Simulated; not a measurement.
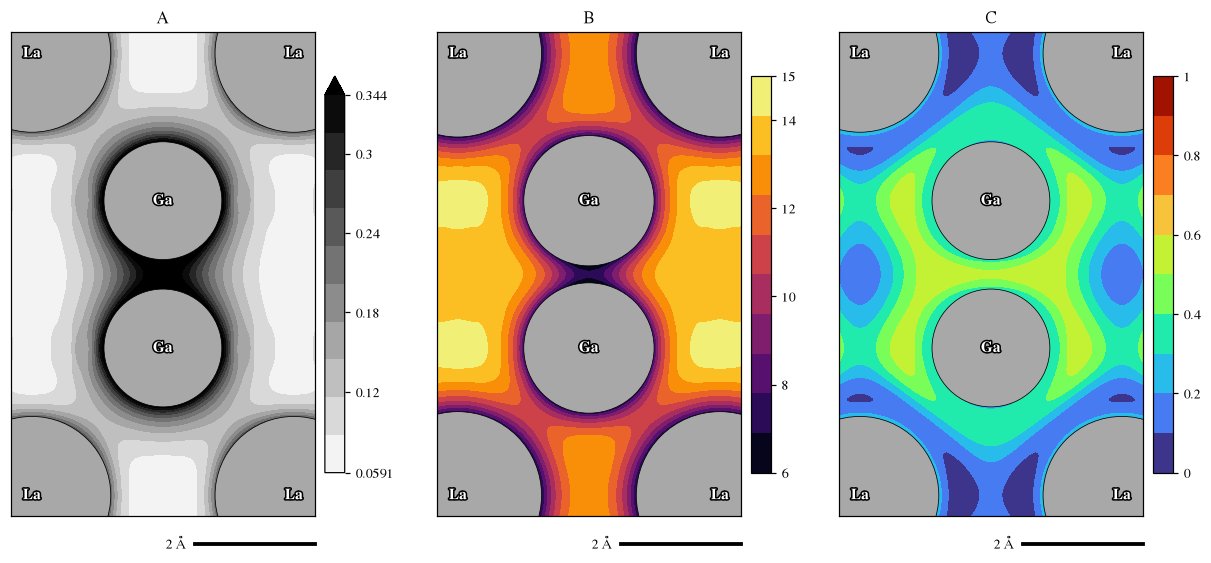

LaGa$_{2}$: 3 fields on the (110) plane of the conventional cell, with unlabelled colour scales. Grey discs cover the atomic cores.

Space group P6/mmm; a generated structure, not necessarily the stable one; built by placing these elements on a known structure type; computed without spin polarisation.

Method: DFT PBEsol, scalar-relativistic, plane waves, PAW.

> Match the panels to the quantities (electron localisation function, electrostatic potential energy of an electron and valence pseudo-density).

Panel A: valence pseudo-density. Panel B: electrostatic potential energy of an electron (low next to the atoms, rising into the space between them). Panel C: electron localisation function. From the grid: Ga–Ga (2.47 Å): ρ is about 0.38 e/Å³ halfway; the ELF reaches about 0.50 near the midpoint. La–Ga (3.30 Å): the density is about 0.14 e/Å³ at the midpoint; the ELF is about 0.15 at the midpoint; no shared electron pair shows on this line.

Cost: the PBEsol cell relaxation behind this (3 atoms in its input) needed 6.1 s of wall time on 8 threads of Arm Neoverse V1, with a peak memory of 0.53 GiB. The host was shared with other jobs. The program was a development build.
